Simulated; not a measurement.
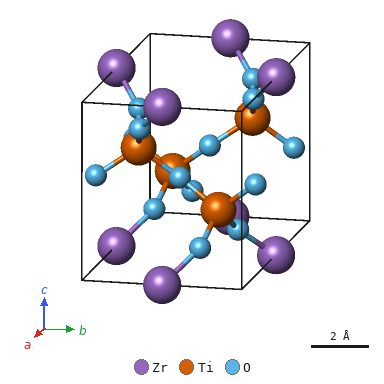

The image is a ball-and-stick drawing of a crystal, viewed slightly off an axis. Atoms at the boundary of the conventional unit cell (the box) are drawn once for each face, edge or corner they touch. Cell: a = 10.40 Å, b = 5.81 Å, c = 6.49 Å, α = 90.00°, β = 90.20°, γ = 90.00°.

Origin of the cell: a structure type filled with these elements by a generator (whether the compound takes this form wasn't checked). Earlier steps of the study may have refined or changed the cell and positions. The program was used for an electronic-structure calculation on it.

Summary of the structure:

The material is ZrTi₂O₆. The symmetry is that of C2 (No. 5), on a base-centred monoclinic lattice. The cell has 18 atoms, namely 2 Zr, 4 Ti, 12 O. Each Zr atom is coordinated by four O in a tetrahedral arrangement at about 2.0 Å. The coordination shell of Ti holds four O in a tetrahedral arrangement at about 1.8 Å. O takes three kinds of site: 4c with one Ti and one Zr in a bent arrangement (about 1.8 Å to Ti, 2.0 Å to Zr); 4c with two Ti in a bent arrangement at about 1.8 Å; 4c with one Ti and one Zr in a bent arrangement (about 1.8 Å to Ti, 2.0 Å to Zr). The bonds build a three-dimensional framework.

Results below were computed with an electronic-structure code, DFT PBE, scalar-relativistic, plane waves, PAW; the settings were a plane-wave cutoff of 420 eV, k-points about 0.24 Å⁻¹ apart, Gaussian smearing of 0.02 eV, no spin polarisation.

Classify it as metallic or gapped, with the value.

An insulator at this level, with a gap of 3.67 eV, indirect.

How charged are the atoms, by the Bader scheme?

Zr +2.53 e; Ti +2.21 e; O -1.18 to -1.12 e.

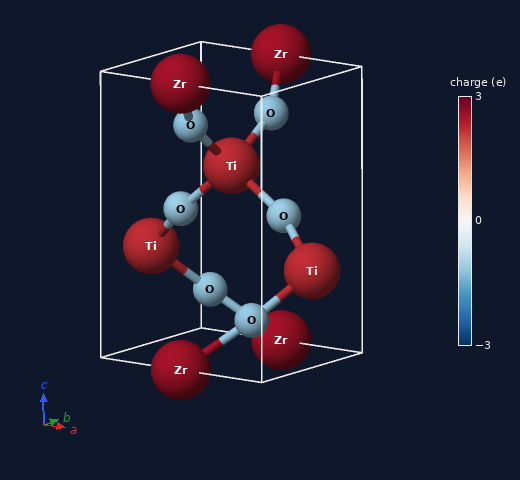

The atoms coloured by those charges. The run's cell of 9 atoms is drawn in a reduced setting, so axes and origin can differ from the first picture.

Do the forces and the stress vanish for this geometry?

Yes. All forces vanish to within 0.01 eV/Å. The pressure is 0.0 GPa, close to zero.

The PBE single point behind this (9 atoms in its input) took 58 s of wall time on 4 threads of Intel Xeon 6975P-C (Granite Rapids), with a peak memory of 1.3 GiB. Launch command: `dft run input.yaml --threads 4 --pin off --max-ram 8192MiB --backend cpu --events-out ev --progress --plain --runs-dir out`. The host was shared with other jobs. The program was a development build.
